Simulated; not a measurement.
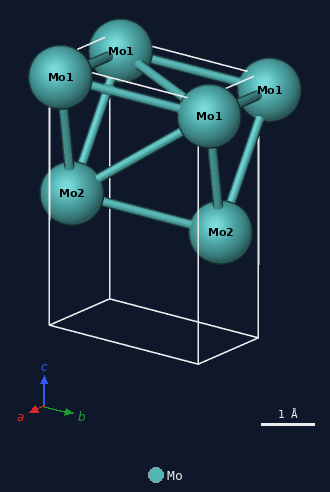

Fig. 1: The structure (ball-and-stick view of the cell of the calculation, set on other vectors, seen slightly off an axis; atoms are numbered from 1 in the order of the input). Near neighbours in the crystal (not all of them lie inside the picture): Mo has 12 Mo at 2.74 to 3.22 Å.

# Single-point calculation, with input and output: Mo

Mo (P-1, 2 atoms in the cell), computed with DFT, PBE, paw_fr, spin-orbit coupling.

The structure is a deliberately distorted cell. Figures and captions count atoms from 1; the log counts them from 0 in places.

### Log
```
Engine: dft, x86_64-unknown-linux-gnu
Pseudopotentials: kind: paw_fr
Pseudopotential: Mo, paw_fr, valence charge 14, recommended cutoff 420 eV (normal), Mo.paw#standard-fr
Functional definition: PBE
  parameter kappa = 0.804
  parameter beta = 0.06672455060314922
  exchange = pbe_x(kappa = kappa, mu = beta*pi^2/3)
  correlation = pbe_c(beta = beta)
non-collinear run that drives no moment, with spin-orbit: no starting moment large enough to seed its density (crystal.atoms[].spin), no starting occupations that ask for one, no magnetisation constraint and no magnetic field, so the semilocal B_xc is pinned to zero
Crystal: 2 atoms, lattice volume = 37.447 Å³
Basis set: ecut = 420 eV, 705 PW (Γ), exchange–correlation on 72×40×40 points (8 copies of the dense FFT grid, shifted against one another)
Bands: 36, of which v1, the nominal top of the filled ones, is band 28 counted from 1 (27 counted from 0)
Symmetry: 2 space group operations + 2 with time reversal
Magnetic group: BNS 2.5 (UNI 5), of the structure as read, at distance tolerance 3.3e-5 Å
k-points: 98 of 196
Projection manifold: j_resolved (fully-relativistic pseudo-atomic orbitals)
Non-local potential: Mo, projectors of the file, l = 0: 3, l = 1: 4, l = 2: 4, l = 3: 2
PAW form: soft (Blöchl's): semilocal exchange-correlation on the pseudo side does not see the compensation charge
PAW one-centre angular grid: Mo, 590 points (default); XC on 64 Gauss nodes
Initial density: superposition of atomic densities (chi_scale 0.1, normalization cell)
Initial wavefunctions: pseudopotential atomic-orbital guess
Functional: x = pbe(κ = 0.804, μ = 0.2195149727645171), c = pbe(β = 0.06672455060314922)
SCF iter   1: F=—  HF=-9914.494607 eV  |F-HF|=—  |Δ(HF+E_count)|=         —  Δρ=1.01e-1  dr2=4.36e0  dr2_m=0.00e0 (ungated)  ethr=3.10e-3  |M|=0.00e0 ∫|m|=0.00e0 μB  |m|>n=0.0e0 m-floor=0.0e0 τ_xc=0.0e0  β_m=0.30  ⟨swp⟩=6.2  Hψ=8384  notcnv=0
preconditioner: auto → Kerker (q_TF=auto, 2.599 Å⁻¹)  [metal: Δε(μ)=0.033 eV  Ē_g=4.156 eV  σ=0.049 eV  W_gap=0.36  n_scr=16 (ndim 8)  ℏωp=21.0 eV  f_vac=0.000  D(μ)=2.21/eV (n_scr^D=24)]
spin=Noncollinear: Kerker preconditioning applied to the charge; magnetization (m_x, m_y, m_z) channels mix plain (no charge-response kernel on spin).
SCF iter   2: F=—  HF=-9913.718825 eV  |F-HF|=—  |Δ(HF+E_count)|=   7.76e-1  Δρ=7.08e-2  dr2=2.11e0  dr2_m=0.00e0 (ungated)  ethr=3.10e-3  |M|=0.00e0 ∫|m|=0.00e0 μB  |m|>n=0.0e0 m-floor=0.0e0 τ_xc=0.0e0  β_m=0.63  ⟨swp⟩=2.1  Hψ=2945  notcnv=0  defer=274
SCF iter   3: F=—  HF=-9913.059378 eV  |F-HF|=—  |Δ(HF+E_count)|=   6.59e-1  Δρ=9.16e-3  dr2=1.40e-2  dr2_m=0.00e0 (ungated)  ethr=3.10e-3  |M|=0.00e0 ∫|m|=0.00e0 μB  |m|>n=0.0e0 m-floor=0.0e0 τ_xc=0.0e0  β_m=0.82  ⟨swp⟩=2.1  Hψ=3120  notcnv=0  defer=274
SCF iter   4: F=—  HF=-9913.062047 eV  |F-HF|=—  |Δ(HF+E_count)|=   2.67e-3  Δρ=2.87e-3  dr2=3.30e-3  dr2_m=0.00e0 (ungated)  ethr=5.02e-5  |M|=0.00e0 ∫|m|=0.00e0 μB  |m|>n=0.0e0 m-floor=0.0e0 τ_xc=0.0e0  β_m=0.87  ⟨swp⟩=2.0  Hψ=3488  notcnv=0  defer=276
SCF iter   5: F=—  HF=-9913.061279 eV  |F-HF|=—  |Δ(HF+E_count)|=   7.68e-4  Δρ=3.13e-4  dr2=1.94e-5  dr2_m=0.00e0 (ungated)  ethr=1.18e-5  |M|=0.00e0 ∫|m|=0.00e0 μB  |m|>n=0.0e0 m-floor=0.0e0 τ_xc=0.0e0  β_m=0.93  ⟨swp⟩=2.1  Hψ=2305  notcnv=0  defer=276
SCF iter   6: F=—  HF=-9913.061287 eV  |F-HF|=—  |Δ(HF+E_count)|=   8.22e-6  Δρ=6.50e-5  dr2=1.02e-6  dr2_m=0.00e0 (ungated)  ethr=6.93e-8  |M|=0.00e0 ∫|m|=0.00e0 μB  |m|>n=0.0e0 m-floor=0.0e0 τ_xc=0.0e0  β_m=0.97  ⟨swp⟩=2.3  Hψ=3048  notcnv=0  defer=276
SCF iter   7: F=-9913.061287 eV  HF=-9913.061287 eV  |F-HF|=4.55e-9  |Δ(HF+E_count)|=   1.22e-7  Δρ=1.04e-5  dr2=2.98e-8  dr2_m=0.00e0 (ungated)  ethr=3.57e-10  |M|=0.00e0 ∫|m|=0.00e0 μB  |m|>n=0.0e0 m-floor=0.0e0 τ_xc=0.0e0  ⟨swp⟩=11.8  Hψ=11699  notcnv=0
SCF 1 converged in 7 iterations: F = -9913.061287 eV  dr2 = 2.98e-8
  greatest PAW one-centre occupation: 0.998 electrons in one spin orbital (limit 2), on the Mo atom at site 1 (counted from 0), in its partial waves of l = 0
SCF converged after 7 iterations
Magnetization: |M| = 0.0000 μB,  M = (+0.0000, +0.0000, +0.0000) μB
Absolute magnetization: 0.0000 μB (∫|m|)
  site 0: m = (+0.0000, +0.0000, +0.0000) μB, |m| = 0.0000 μB  (R = 1.13 Å)
  site 1: m = (+0.0000, +0.0000, +0.0000) μB, |m| = 0.0000 μB  (R = 1.13 Å)
Free energy (F): -9913.061287 eV
Harris-Foulkes:  -9913.061287 eV  (|F-HF|=4.55e-9)
Internal energy: -9913.056551 eV  (E = F + TS)
E sigma→0 (E₀):  -9913.058919 eV
Entropy (-TS):   -0.004736 eV (-2.368 meV/atom)
Fermi energy:    16.756536 eV
--- Per-component energies (eV) ---
  E_band       = -216.903329
  E_kinetic    = 870.466391
  E_local      = -1838.786318  (includes V_loc(G=0)·N_el)
  E_nonlocal   = 284.693023
  E_hartree    = 602.554952
  E_xc         = -362.323716
  E_vxc        = -451.723648  (∫ρ·V_xc dr)
  E_paw        = -6403.668895  (= ΣΔE_a)
  E_vpaw       = -286.661539  (= ΣTr[D̂ρ^β])
  E_aug_tail   = 0.000088  (compensation charges beyond the density's cutoff)
  E_ewald      = -3065.992075
  E_smearing   = -0.004736  (= −TS)
  E_closure    = -0.000000  (closes the sum)
  Σ components = -9913.061287   (vs F -9913.061287, Δ=0.00e0)
--- Forces (eV/Å), atoms counted from 1 ---
  atom   1  Mo    -0.03496933    -0.14039379    -0.12448124
  atom   2  Mo     0.03496933     0.14039379     0.12448124
  max |Σ_I F_I| component: 0.00e0 eV/Å
--- Stress (GPa, compression-positive) ---
      -30.064828      -0.276996      -0.981635
       -0.276999     -22.379909      -1.938188
       -0.981636      -1.938188     -24.953023
  P = ⅓ Tr σ = -25.7993 GPa (-257.993 kbar)
--- Band table (eV; the first three rows and the last of 98) ---
  k-point 0: bands = ["-44.1351", "-44.1351", "-44.0076", "-44.0076", "-19.8328", "-19.8328", "-19.5003", "-19.5003", "-17.4920", "-17.4920", "-17.0376", "-17.0376", "-16.9651", "-16.9651", "-16.8906", "-16.8906", "10.6077", "10.6077", "12.8598", "12.8598", "15.7031", "15.7031", "15.9826", "15.9826", "16.2169", "16.2169", "16.3318", "16.3318", "16.5284", "16.5284", "17.5135", "17.5135", "18.0548", "18.0548", "18.1099", "18.1099"]
  k-point 1: bands = ["-44.1204", "-44.1204", "-43.9938", "-43.9938", "-19.8565", "-19.8565", "-19.5398", "-19.5398", "-17.5137", "-17.5137", "-17.1098", "-17.1098", "-17.0342", "-17.0342", "-16.9127", "-16.9127", "11.0815", "11.0815", "13.3948", "13.3948", "15.4301", "15.4301", "15.7206", "15.7206", "16.0823", "16.0823", "16.6321", "16.6321", "16.6997", "16.6997", "16.7766", "16.7766", "17.8296", "17.8296", "18.2219", "18.2219"]
  k-point 2: bands = ["-44.0749", "-44.0749", "-43.9752", "-43.9752", "-19.8833", "-19.8833", "-19.6648", "-19.6648", "-17.5239", "-17.5239", "-17.2608", "-17.2608", "-17.2147", "-17.2147", "-16.9679", "-16.9679", "12.4184", "12.4184", "13.8256", "13.8256", "14.3913", "14.3913", "15.4009", "15.4009", "15.7604", "15.7604", "16.4221", "16.4221", "17.0310", "17.0310", "18.0011", "18.0011", "18.3419", "18.3419", "18.6746", "18.6746"]
  k-point 97: bands = ["-44.0774", "-44.0774", "-44.0373", "-44.0373", "-19.7386", "-19.7386", "-19.6463", "-19.6463", "-17.3461", "-17.3461", "-17.1970", "-17.1970", "-17.0457", "-17.0457", "-17.0071", "-17.0071", "12.3077", "12.3077", "13.0344", "13.0344", "14.9130", "14.9130", "15.0446", "15.0446", "16.0613", "16.0613", "16.5707", "16.5707", "16.7275", "16.7275", "17.0398", "17.0398", "17.5129", "17.5129", "18.0705", "18.0705"]
```

### File rho_z.tsv
```
# z_ang	rho[e/angstrom^3]	m_x[e/angstrom^3]	m_y[e/angstrom^3]	m_z[e/angstrom^3]	m_norm[e/angstrom^3]
# format = dft-planar-average/11
# lattice	-2.122493000	4.226707000	2.060228000
# lattice	2.122937000	-0.022448000	2.105567000
# lattice	2.102952000	2.104814000	-0.002462000
# sites	2
# site	42	1.995612377	6.064358372	3.815600334
# site	42	0.231502475	1.980499162	1.950730569
0.000000	1.432759e0	0.000000e0	0.000000e0	0.000000e0	0.000000e0
0.148767	1.438710e0	0.000000e0	0.000000e0	0.000000e0	0.000000e0
0.297534	1.364105e0	0.000000e0	0.000000e0	0.000000e0	0.000000e0
0.446301	1.212670e0	0.000000e0	0.000000e0	0.000000e0	0.000000e0
0.595068	1.002544e0	0.000000e0	0.000000e0	0.000000e0	0.000000e0
0.743835	7.711005e-1	0.000000e0	0.000000e0	0.000000e0	0.000000e0
0.892602	5.622632e-1	0.000000e0	0.000000e0	0.000000e0	0.000000e0
1.041369	4.064511e-1	0.000000e0	0.000000e0	0.000000e0	0.000000e0
1.190136	3.099800e-1	0.000000e0	0.000000e0	0.000000e0	0.000000e0
1.338904	2.599010e-1	0.000000e0	0.000000e0	0.000000e0	0.000000e0
1.487671	2.390260e-1	0.000000e0	0.000000e0	0.000000e0	0.000000e0
1.636438	2.377082e-1	0.000000e0	0.000000e0	0.000000e0	0.000000e0
1.785205	2.553282e-1	0.000000e0	0.000000e0	0.000000e0	0.000000e0
1.933972	3.001211e-1	0.000000e0	0.000000e0	0.000000e0	0.000000e0
2.082739	3.886446e-1	0.000000e0	0.000000e0	0.000000e0	0.000000e0
2.231506	5.355119e-1	0.000000e0	0.000000e0	0.000000e0	0.000000e0
2.380273	7.379042e-1	0.000000e0	0.000000e0	0.000000e0	0.000000e0
2.529040	9.686596e-1	0.000000e0	0.000000e0	0.000000e0	0.000000e0
2.677807	1.184657e0	0.000000e0	0.000000e0	0.000000e0	0.000000e0
2.826574	1.346379e0	0.000000e0	0.000000e0	0.000000e0	0.000000e0
```

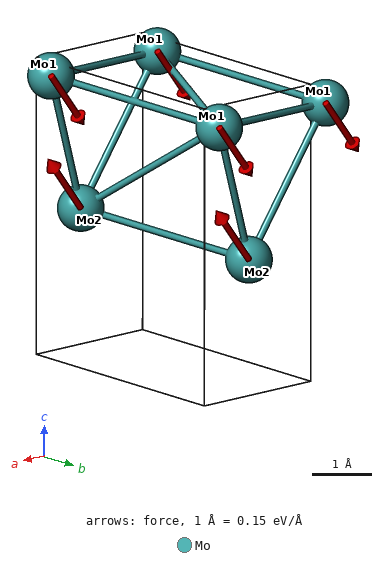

Fig. 2: Forces on the atoms as red arrows (ball-and-stick view of the cell of the calculation, set on other vectors, seen at an oblique angle; atoms are numbered from 1 in the order of the input). The largest act on Mo1, Mo2 (0.19 eV/Å). The geometry is not a stationary point of this energy.

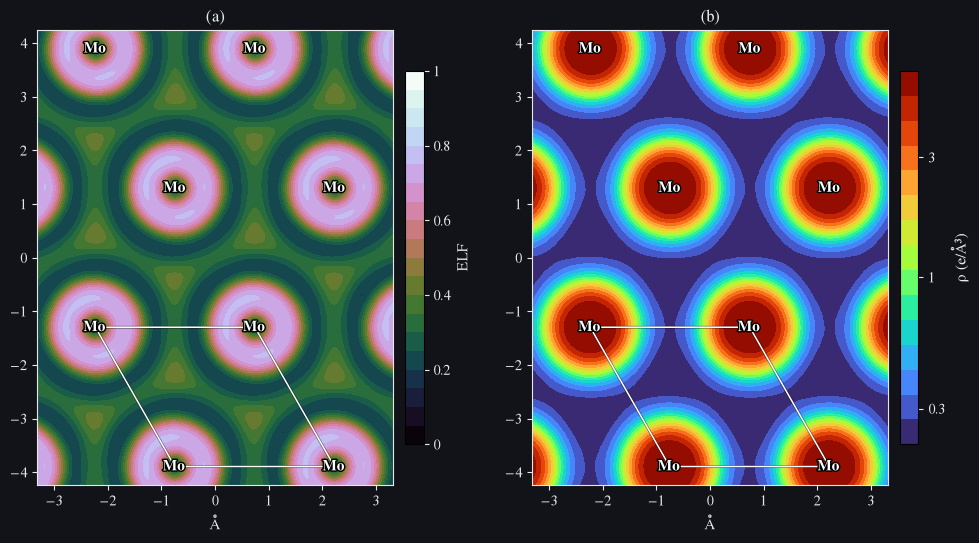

Fig. 3: (a) electron localisation function; (b) valence pseudo-density on the (001) plane of the conventional cell. The section cuts through Mo sites. Mo–Mo (2.99 Å): ρ is about 0.25 e/Å³ halfway; the ELF is about 0.30 at the midpoint (no shared electron pair). Away from the nuclei the density in this plane falls to 0.22 e/Å³ at its lowest. The strong features right at Mo lie inside the PAW spheres (semicore, d or f shells) and say nothing about bonding. In a PAW calculation such maps are meaningful between the atoms, not at the nuclei.

This output came from the following input.

### Input
```yaml
crystal:
  lattice:
    - [-2.122493, 4.226707, 2.060228]
    - [2.122937, -0.022448, 2.105567]
    - [2.102952, 2.104814, -0.002462]
  atoms:
    - { symbol: Mo, position: [0.941854, 0.891744, 0.999345] }
    - { symbol: Mo, position: [0.442292, 0.493763, 0.058031] }
kpoints:
  mp_grid: { grid: [4, 7, 7], shift: [0.5, 0.0, 0.0] }
magnetization:
  noncollinear: true
  spin_orbit: true
scf:
  occupations: { method: gaussian, width: 0.0493 }
hamiltonian:
  pseudopotentials: { kind: paw_fr }
  xc: pbe
basis:
  ecutwfc: 420
output:
  forces: true
  stress: true
  eigenvalues: true
  write_density: true
  write_potential: true
  elf: true
  volumetric_format: npy
```

Launched with:
```bash
dft run input.yaml --threads 1 --pin off --max-ram 2560MiB --backend cpu --events-out ev --progress --plain --runs-dir out
```

### Summary

```json
{"quantity": "outcome", "value": "converged"}
{"quantity": "space group (tolerance 0.01 Å)", "value": "P-1 (2)"}
{"quantity": "electrons treated", "value": "28"}
{"quantity": "free energy", "value": "−9913.0613 eV"}
{"quantity": "Fermi energy", "value": "16.757 eV"}
{"quantity": "net moment of the cell", "value": "0.00 μB"}
{"quantity": "integrated absolute moment", "value": "0.00 μB"}
{"quantity": "pressure", "value": "−25.80 GPa"}
{"quantity": "largest force (length of the vector)", "value": "0.191 eV/Å"}
{"quantity": "hardware", "value": "1 thread of an x86-64 CPU, shared host"}
{"quantity": "wall time", "value": "26 s"}
{"quantity": "peak memory", "value": "0.52 GiB"}
```

### Remarks

Settings noted for this run: hamiltonian.pseudopotentials set to {"kind": "paw_fr"} (from {"kind": "paw"}); magnetization set to {"noncollinear": true, "spin_orbit": true} (from {"spin_polarized": false}). The cell is under a tension of 26 GPa at this level, so it is not at its volume of zero pressure.
